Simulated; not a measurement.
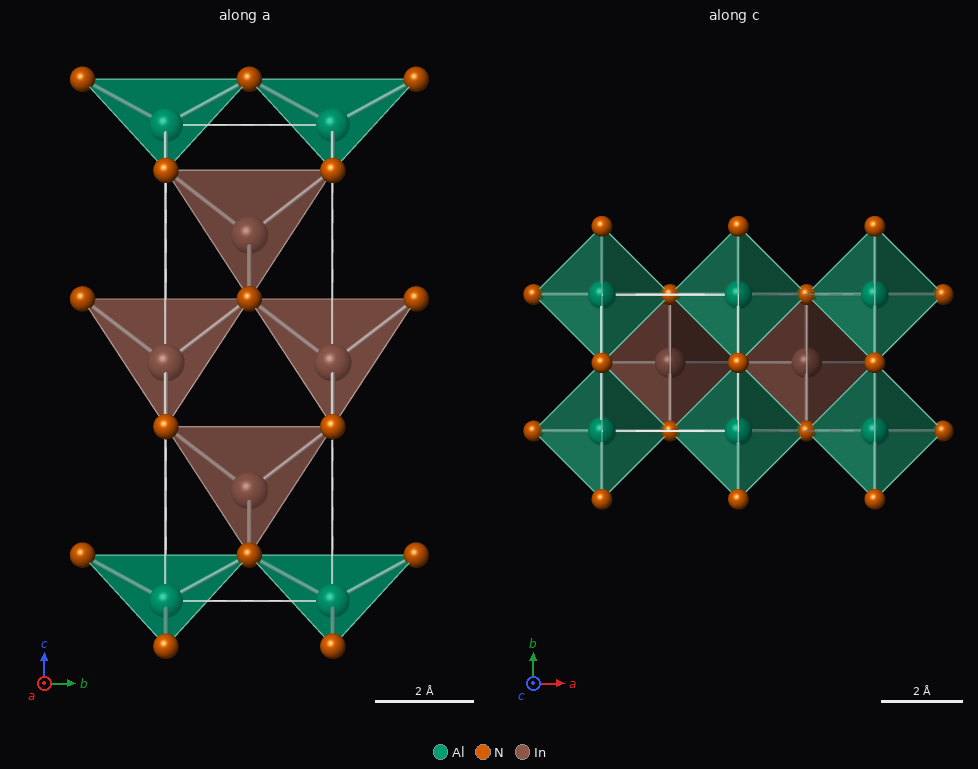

View along the a axis and along the c axis, drawn as a polyhedral model. A 2×1×1 array of cells is drawn; the conventional unit cell has the solid edges. Some atoms of the next cells are drawn as well.

AlIn3N4, space group P-4m2 (No. 115), a = 3.41 Å, b = 3.41 Å, c = 9.72 Å, α = 90.00°, β = 90.00°, γ = 90.00°.

The numbers come from an electronic-structure code, difference of finished runs, DFT, PBE, plane waves, PAW, using a kinetic-energy cutoff of 420 eV.

> What is the band gap, if any?

A semiconductor at this level, with a gap of 0.25 eV.

Origin of the cell: a structure type filled with these elements by a generator (whether the compound takes this form wasn't checked). Earlier steps of the study, as a rule a relaxation of our own, may have changed the cell and positions, so they can lie some per cent off the listed ones. A calculation with the program used it as input.
